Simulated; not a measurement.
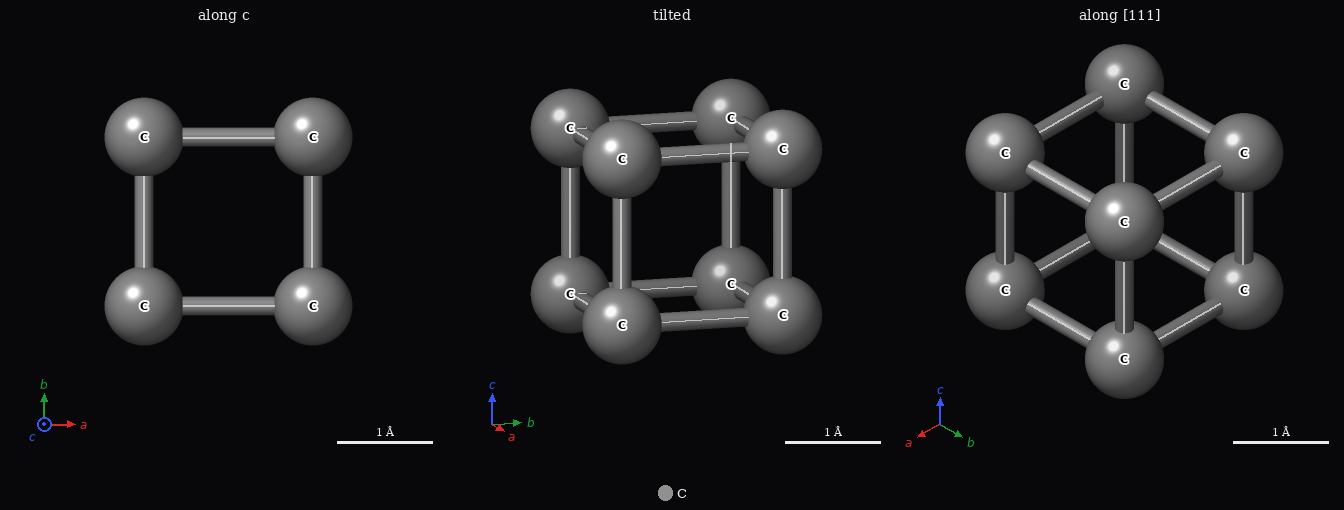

A ball-and-stick rendering, viewed along the c axis, slightly off an axis and along [111]. The frame is the conventional unit cell; atoms at its boundary are shown with their periodic copies.

How many atoms make up the cell?

1 (carbon), counting shared atoms by their share.

State the lattice type.

Primitive cubic.

What space-group symmetry does the structure have?

Pm-3m (No. 221), with C on 1a.

Which textbook structure type do you recognise?

Simple cubic (α-Po type).

What is the topology of the bonding, in broad terms?

The bonds build a three-dimensional framework.

The model was built from a textbook structure type filled with this element (whether it is the usual form wasn't checked). A relaxation with DFT PBE, scalar-relativistic, plane waves, PAW gave the geometry drawn.

Timing: the PBE cell relaxation behind this took 17 s of wall time on one thread (processor not recorded). The program was a development build.
